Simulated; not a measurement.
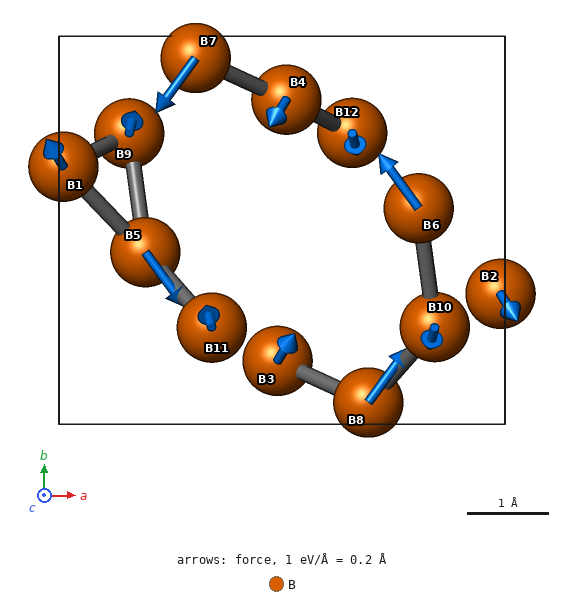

Starting geometry of a crystal of B (a generated structure, set up in Pna2_1) (coarse preliminary run) with the computed forces as blue arrows. The picture is a ball-and-stick view of the cell of the calculation, seen along the c axis.

All numbers below come from DFT PBE, scalar-relativistic, plane waves, PAW.

Input
```yaml
crystal:
  lattice:
    - [5.55016132, 0.0, 0.0]
    - [0.0, 4.83302096, 0.0]
    - [0.0, 0.0, 3.37343704]
  atoms:
    - { symbol: B, position: [0.00989999, 0.66369998, 0.64680001] }
    - { symbol: B, position: [0.99010001, 0.33630002, 0.14680001] }
    - { symbol: B, position: [0.49010001, 0.16369998, 0.14680001] }
    - { symbol: B, position: [0.50989999, 0.83630002, 0.64680001] }
    - { symbol: B, position: [0.1935, 0.44349999, 0.44980001] }
    - { symbol: B, position: [0.8065, 0.55650001, 0.94980001] }
    - { symbol: B, position: [0.3065, 0.94349999, 0.94980001] }
    - { symbol: B, position: [0.6935, 0.05650001, 0.44980001] }
    - { symbol: B, position: [0.15740003, 0.74929999, 0.26539999] }
    - { symbol: B, position: [0.84259997, 0.25070001, 0.76539999] }
    - { symbol: B, position: [0.34259997, 0.24929999, 0.76539999] }
    - { symbol: B, position: [0.65740003, 0.75070001, 0.26539999] }
basis:
  ecutwfc: 420
kpoints:
  mp_grid: { grid: [4, 4, 6] }
hamiltonian:
  xc: pbe
scf:
  occupations: { method: gaussian, width: 0.1 }
  lower_state_search: "off"
output:
  forces: true
  stress: true
  eigenvalues: true
relax:
  adjacent_minimum: "off"
  f_tol: 0.04
  max_steps: 70
  cell: { stress_tol: 0.4 }
```

Run as
```bash
dft run input.yaml --threads 1 --pin off --max-ram 2560MiB --backend cpu --events-out ev --progress --plain --runs-dir out
```

Is this structure relaxed? If not, where do the atoms go?

It isn't relaxed: the largest force vector, on B atoms, is 4.29 eV/Å. The final displacements have little in common with the starting forces (cosine between the two patterns −0.11). The largest moves relative to the cell, 1.02 Å, are those of B1, B2, B3 and B4. B2 goes along [−3 −1 1]. The drawn cell changes as follows: a 5.550 → 5.512 Å (−0.7 %), b 4.833 → 4.604 Å (−4.7 %), c 3.373 → 3.375 Å (+0.1 %); the volume changes by −5.3 %. Near-neighbour distances that change, for instance: B1–B11 3.403 → 1.763 Å, B1–B2 2.315 → 3.317 Å, B1–B7 2.363 → 1.757 Å, B1–B10 2.238 → 2.752 Å. Among the angles between lasting bonds that change: B2–B10–B8 159.8° → 104.5°, B7–B3–B8 119.4° → 77.0°, B8–B3–B11 164.9° → 125.7°. The space group stays Pna2_1 (No. 33). After 20 accepted moves (22 points after the start) the energy has fallen by 765 meV per atom. Largest force component: 3.5 eV/Å at the start, 0.012 eV/Å at the end. The pressure goes from 28.88 to 0.15 GPa. The line search rejected the trial step at point 6 of the run, counted from 0. At 1 point the geometry stayed and the basis and grid were re-selected for the new cell (energy shift of 0.6 meV per atom at most each time).

The PBE cell relaxation behind this (12 atoms in its input) took 4.3 min of wall time on one thread of Arm Neoverse V1, with a peak memory of 0.34 GiB. The host was shared with other jobs. The program was a development build.
